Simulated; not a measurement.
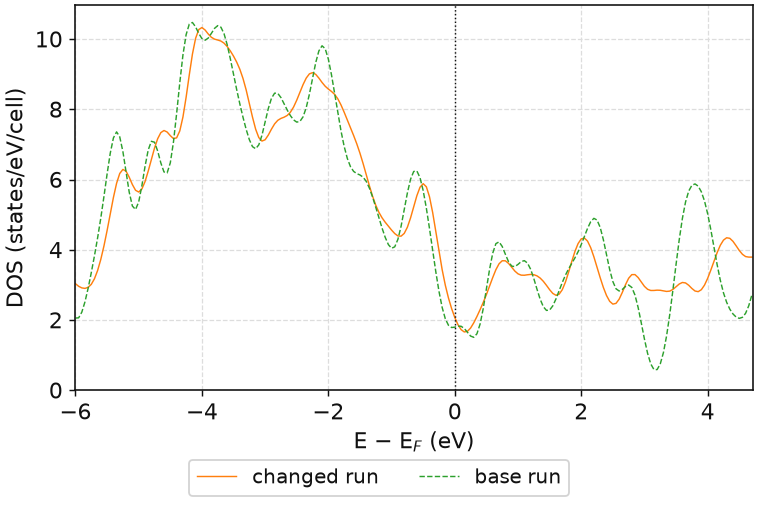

Densities of states of two runs on GeRh, space group P2_13 (No. 198), 8 atoms in the cell, each from its own Fermi level, built from the levels of each run's k mesh with Gaussians 0.4 eV wide, which blur the band edges.

Base run: DFT with PBE, PAW plane waves, no spin polarisation, 4×4×4 k mesh, 420 eV cutoff, Gaussian smearing of 0.086 eV.

The second run changes kpoints.mp_grid.grid from [4, 4, 4] to [5, 5, 5].

What does the change do to the electronic structure?

Answer. Both runs have no gap on their mesh. The finer mesh has more levels, so its curve is smoother. The free energy rises by 5.3 meV an atom.

On the base run: The structure was built from a prototype or by substitution, so it need not be a known phase.

Of two timed runs behind this (inputs of 8 atoms), the shorter needed 9.2 s of wall time and the longer 12 s, on one thread of Arm Neoverse V1. The hosts were shared with other jobs. The program was a development build.
